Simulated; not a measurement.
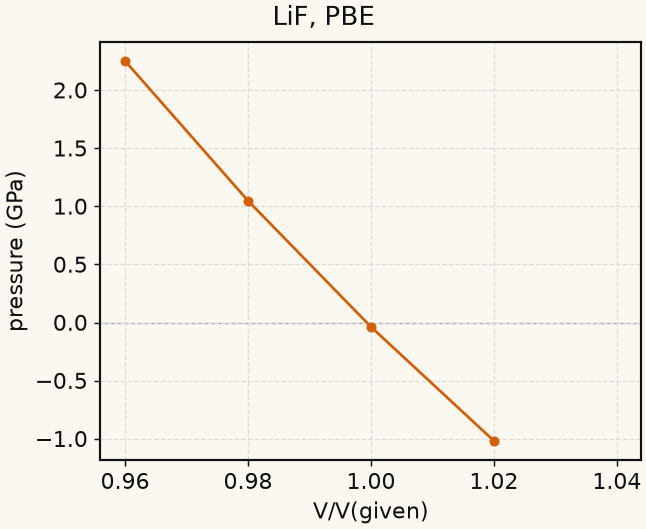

The picture above shows the pressure against V/V(given) for LiF, space group F-43m (No. 216) (cell built by us, not taken from a database).

Starting cell:
```
Li F
1.0
     0.00000    2.18257    2.18257
     2.18257    0.00000    2.18257
     2.18257    2.18257    0.00000
Li F
1 1
Direct
  0.00000 0.00000 0.00000
  0.25000 0.25000 0.25000
```

How it was computed, with an electronic-structure code: periodic Kohn-Sham DFT of a crystal at fixed atoms, scaled to the stated factor times the given cell; pressure positive in compression. Level: PBE.

method frozen-core PAW; relativity scalar; k mesh 16×16×16; occupations Fermi–Dirac; smearing width 0.03 eV; wave cutoff 420 eV; PAW set soft_2.

V(given) is 10.40 Å³/atom.

The point at V/V(given) 1.04 is left out of the plot. What does the calculation give there?

| V/V(given) | pressure (GPa) |
| --- | --- |
| 1.04 | −1.902 |

Cost: 5 timed runs behind this (inputs of 2 atoms) took 3.5 to 13 s of wall time each (median 3.5 s), on one thread (processor not recorded). The program was a development build.
